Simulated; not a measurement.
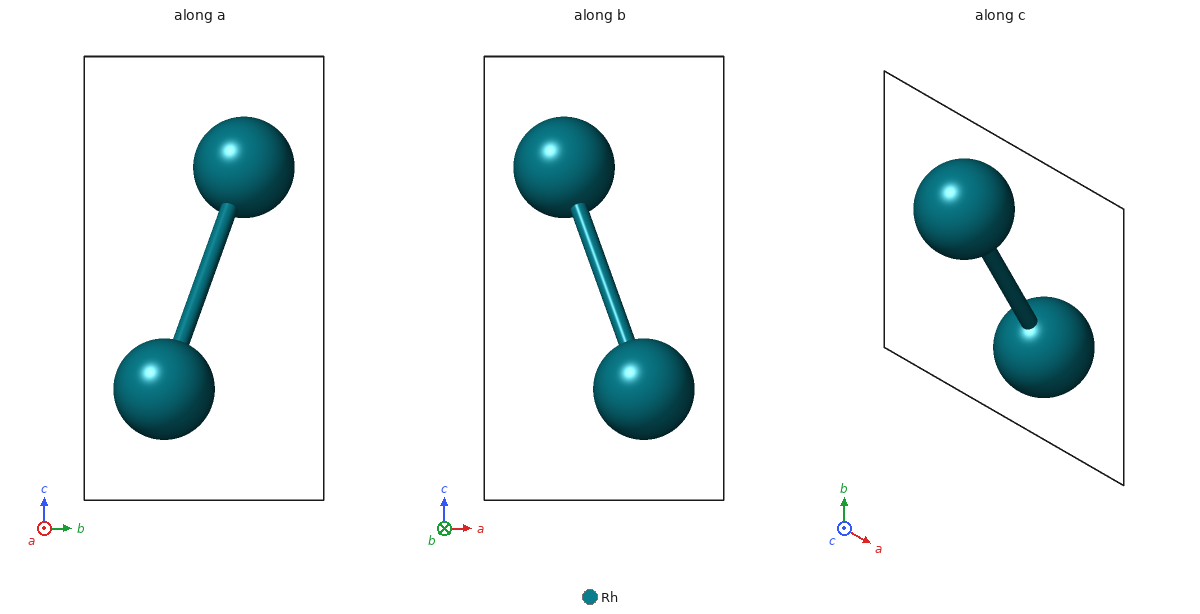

This ball-and-stick model is shown along the a axis, along the b axis and along the c axis. The parallelepiped is the conventional unit cell.

Lattice parameters: a = 2.7274 Å, b = 2.7274 Å, c = 4.3776 Å, α = 90.000°, β = 90.000°, γ = 120.000°.

Q: Turn the picture into a CIF in P1 with every atom of the cell.

A:
```cif
data_structure
_symmetry_space_group_name_H-M 'P 1'
_symmetry_Int_Tables_number 1
_cell_length_a 2.7274
_cell_length_b 2.7274
_cell_length_c 4.3776
_cell_angle_alpha 90.000
_cell_angle_beta 90.000
_cell_angle_gamma 120.000
_cell_volume 28.20
loop_
_atom_site_label
_atom_site_type_symbol
_atom_site_fract_x
_atom_site_fract_y
_atom_site_fract_z
_atom_site_occupancy
Rh1 Rh 0.3333 0.6667 0.7500 1
Rh2 Rh 0.6667 0.3333 0.2500 1
```

The starting point was a structure type filled with this element by a generator (whether the element takes this form wasn't checked). It was relaxed at fixed volume with the program, DFT r2SCAN, scalar-relativistic, plane waves, PAW.

At this level of theory the cell isn't at rest (stretched, at -6 GPa), so its distances can differ from those at equilibrium, the more so the softer the solid.

The r2SCAN fixed-volume relaxation behind this (2 atoms in its input) took 25 s of wall time on 2 threads (processor not recorded). The program was a development build.
